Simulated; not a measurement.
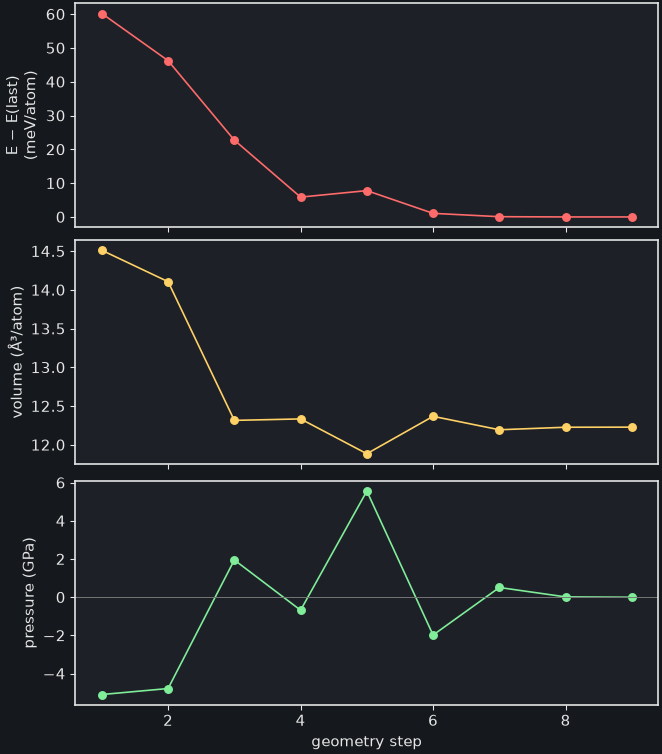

History of a geometry optimisation. Atoms and cell relax. A closing SCF on a freshly chosen basis isn't drawn.

```
crystal:
  lattice:
    - [3.4468486829, 0.0, 0.0]
    - [-1.7234243414, 2.9850585224, 0.0]
    - [0.0, 0.0, 5.641341835]
  atoms:
    - { symbol: Fe, position: [0.0, 0.0, 0.0], spin: 0.2 }
    - { symbol: S, position: [0.3333333333, 0.6666666667, 0.25], spin: 0.2 }
    - { symbol: Fe, position: [0.0, 0.0, 0.5], spin: 0.2 }
    - { symbol: S, position: [0.6666666667, 0.3333333333, 0.75], spin: 0.2 }
basis:
  ecutwfc: 420
kpoints:
  mp_grid: { grid: [12, 12, 6] }
hamiltonian:
  xc: pbe
scf:
  occupations: { method: gaussian, width: 0.1 }
output:
  forces: true
  eigenvalues: true
  stress: true
magnetization:
  spin_polarized: true
relax:
  adjacent_minimum: "off"
  f_tol: 0.1
  max_steps: 45
  cell: { stress_tol: 0.05 }
  max_displacement: 0.1
```

Command:
```bash
dft run input.yaml --threads 2 --pin off --max-ram 4096MiB --backend cpu --events-out ev --progress --plain --runs-dir out
```

**How did the optimisation end?**

The optimisation met its thresholds at geometry 9, counting the start as the first. The energy fell by about 60 meV/atom from the first step to the last. Step 5 went uphill and was rejected by the line search. All forces vanish by symmetry, so only the cell moves.

**What happens to the cell?**

The volume shrinks from 14.5 to 12.2 Å³ per atom (−16 %), overshooting to 11.9 at step 5, as the pressure goes from −5.1 GPa to about 0 GPa. The start was expanded.

The electronic state followed here needn't be the lowest one.

The calculation behind this (4 atoms in its input) took 38 s of wall time on 2 threads of AMD EPYC 9R45 (Zen 5), with a peak memory of 0.55 GiB. The host was shared, and the program was a development build.
